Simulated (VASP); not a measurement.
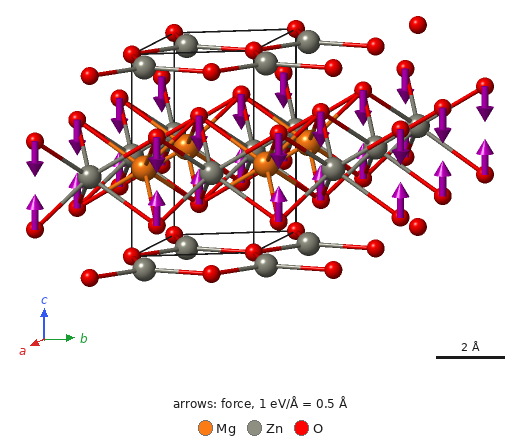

Starting geometry of solid MgZn$_{2}$O$_{3}$ (a generated structure, set up in P-6m2) with the computed forces as purple arrows. A ball-and-stick model of the cell of the calculation, repeated 2 × 2 × 1 with one cell outlined, seen slightly off an axis.

The run lets cell and atoms move.

These are results of VASP, Kohn-Sham DFT of a periodic cell, PBE, VASP PAW PBE potentials, recommended, not measurements.

Input
```
ALGO     = Fast           # electronic algorithm
EDIFF    = 1E-4           # SCF threshold, eV
EDIFFG   = -0.08          # ionic threshold
ENCUT    = 520            # plane-wave cutoff, eV
GGA      = PE             # functional
IBRION   = 2              # ionic algorithm
ISIF     = 3              # what is computed and relaxed
ISMEAR   = 0              # smearing method
LASPH    = T              # aspherical terms in the spheres
LCHARG   = F              # write CHGCAR
LREAL    = F              # projectors in reciprocal space
LWAVE    = F              # write WAVECAR
NELM     = 60             # most SCF steps
NSW      = 24             # ionic steps
PREC     = Normal         # precision mode
SIGMA    = 0.15           # smearing width, eV
```

Launched with:
```bash
cat potpaw_PBE.64/Mg/POTCAR potpaw_PBE.64/Zn/POTCAR potpaw_PBE.64/O/POTCAR > POTCAR
mpirun -np 1 vasp_std > vasp.out
```

Question: What follows when this structure is relaxed?

Answer: It isn't relaxed: the largest force vector, on O atoms, is 2.16 eV/Å. The atoms end up moving mostly along the starting forces (cosine between the two patterns 1.00). The largest moves relative to the cell, 0.31 Å, are those of O atoms. Zn and Mg stay in place. The volume changes by +10.7 %, with a = b 3.664 → 3.613 Å (−1.4 %), c 6.085 → 6.926 Å (+13.8 %). Near-neighbour distances that change, for instance: O–Zn 2.497 → 2.406 Å, Mg–O 2.497 → 2.406 Å, O–Zn 2.115 → 2.086 Å, Mg–Zn 2.115 → 2.086 Å. Bond angles that change, for instance: O–Mg–O 64.2° → 59.8°, O–Mg–O 94.4° → 97.3°, Mg–O–Mg 94.4° → 97.3°. The space group stays P-6m2 (No. 187). The energy falls by 0.576 eV per cell of the calculation in 11 geometry steps. Largest force component: 2.2 eV/Å at the start, 0.078 eV/Å at the end. Pressure: 1.10 GPa at the start and −0.11 GPa at the end. The volume changes by over a tenth within one run on a fixed set of plane waves, so the end point should be relaxed again from the new cell.

The PBE cell relaxation behind this (6 atoms in its input) took 52 s (wall time) on one MPI rank of Intel Xeon Platinum 8488C (Sapphire Rapids). The host was shared with other jobs.
